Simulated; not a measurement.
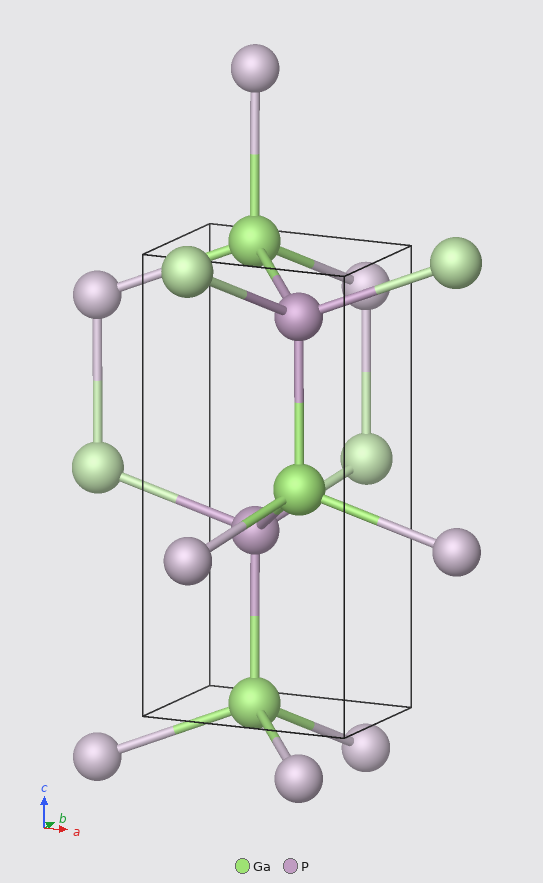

The figure gives a ball-and-stick picture of the atoms, viewed slightly off an axis. The edges of the unit cell are marked. Atoms just outside the outline that bond to atoms inside are added, in fainter colours.

GaP, a = 3.842 Å, b = 3.867 Å, c = 6.337 Å, α = 90.00°, β = 90.00°, γ = 120.64°. Strictly the space group is P2_1 (No. 4, within 0.01 Å). It is a distorted form of a primitive hexagonal structure, space group P6_3mc (No. 186) within 0.25 Å: wurtzite. Origin of the cell: a structure type filled with these elements by a generator (whether the compound takes this form wasn't checked). The cell was then strained or its atoms displaced on purpose. It went into a calculation with the program.

This one geometry was computed with an electronic-structure code (DFT, plane waves, PAW) at three levels of theory: r2SCAN, PBE and HSE06. It was relaxed with r2SCAN and then strained.

**Which level gives the highest pressure at this volume, and what does that say about its equilibrium volume?**

Highest: PBE (2.4 GPa), which points to the largest equilibrium volume. Lowest, with the smallest volume: r2SCAN (0.0 GPa). Levels within 0.5 GPa of each other can't be told apart.

**How does the band gap change with the level of theory?**

PBE: a gap of 1.32 eV, direct; r2SCAN: a gap of 1.62 eV, indirect; HSE06: a gap of 2.06 eV, indirect.

**Collect the results in a table.**

| level | cutoff (eV) | k-mesh of the run's cell | gap (eV) | pressure (GPa) |
| --- | --- | --- | --- | --- |
| r2SCAN | 500 | 12×12×4 | 1.62 | 0.0 |
| PBE | 420 | 12×12×4 | 1.32 | 2.4 |
| HSE06 | 420 | 6×6×4 | 2.06 | 0.7 |

Gaps are taken on the k-mesh or band path of each run.

Wall-clock times with 4 atoms in the input: PBE single point, 25 s; r2SCAN single point, 46 s; HSE06 single point, 4.7 min. They ran on 2 threads of Intel Xeon Platinum 8375C (Ice Lake). Launch command: `dft run input.yaml --threads 2 --pin off --max-ram 2211MiB --backend cpu --events-out ev --progress --plain --runs-dir out`. The times give a sense of scale, and aren't a controlled comparison. The hosts were shared, and the program was a development build.
